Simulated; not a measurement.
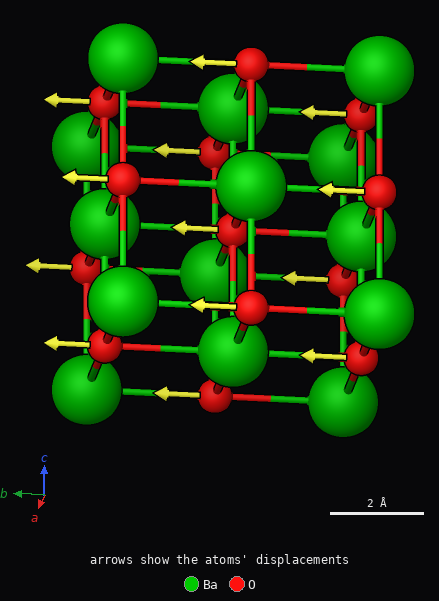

One vibrational mode of solid BaO (a generated structure) at the zone centre. The yellow arrows give the relative displacements of the atoms. Style: ball-and-stick. Shown: the conventional cell (4 times the calculation's cell), from a free direction. Lengths and directions refer to the drawn axes.

Theory: DFT PBE, scalar-relativistic, plane waves, PAW. (plane-wave cutoff 420 eV; k-point mesh 8 × 8 × 8; occupations fixed; no spin polarisation)

Frequencies are those without the non-analytic (LO–TO) term.

Question: What mode is this, and where does it lie in the spectrum?

Answer: This is the T₁u mode (triply degenerate; one member of the set is drawn) at 71 cm⁻¹, the only optical level, infrared-active by symmetry. The O sublattice moves against the Ba sublattice, along b; it stretches short Ba–O bonds (2.79 Å); the kinetic energy is shared as O 90 %, Ba 10 %. Its infrared intensity is 36 (D/Å)²/amu for the set. The value is the transverse one; the longitudinal partner lies at 383 cm⁻¹.

Time and hardware: the PBE phonon run behind this needed 2.6 min (wall time) on one thread of Intel Xeon Platinum 8488C (Sapphire Rapids), with a peak memory of 1 GiB. The host was shared, so the time is rough. The program was a development build.
